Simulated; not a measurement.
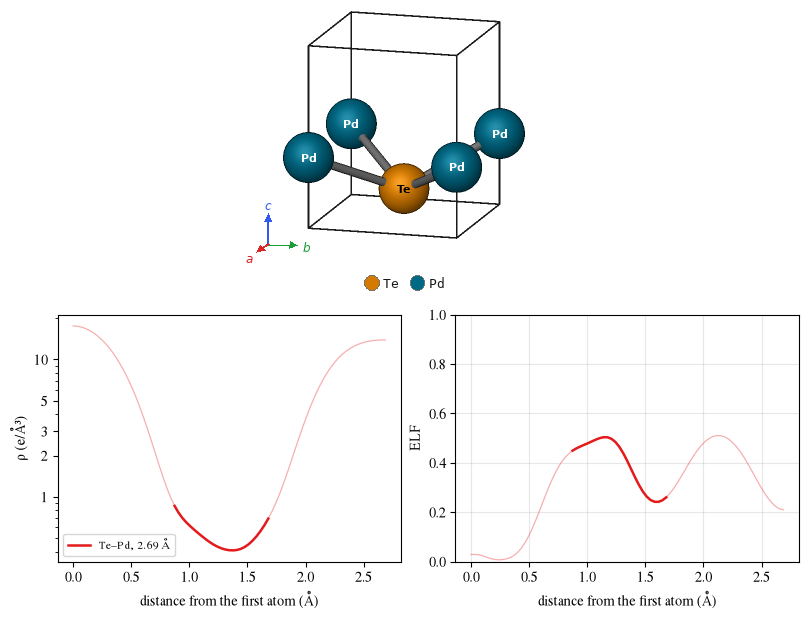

*TePd. Valence pseudo-density and ELF along straight lines between neighbouring atoms. Thin, pale parts lie inside the atomic spheres. The structure is drawn too.*

Space group P4mm; a structure generated by program, which may or may not match a known phase.

The calculation used DFT PBE, scalar-relativistic, plane waves, PAW.

In a PAW calculation such maps are meaningful between the atoms, not at the nuclei.

```
Te Pd
1.0
     3.52248    0.00000    0.00000
     0.00000    3.52248    0.00000
     0.00000    0.00000    4.28054
Te Pd
1 1
Direct
  0.50000 0.50000 0.15166
  0.00000 0.00000 0.38741
```

What can be read from the curves?

Answer. Te–Pd (2.69 Å): ρ at the midpoint is about 0.41 e/Å³; the ELF is about 0.40 at the midpoint and 0.25 at its lowest between the atoms: no shared electron pair shows on this line.

Timing: a run of the PBE cell relaxation behind this (2 atoms in its input) took 6.5 min of wall time on one thread of Arm Neoverse V1, with a peak memory of 0.66 GiB. The host was shared, and the program was a development build.
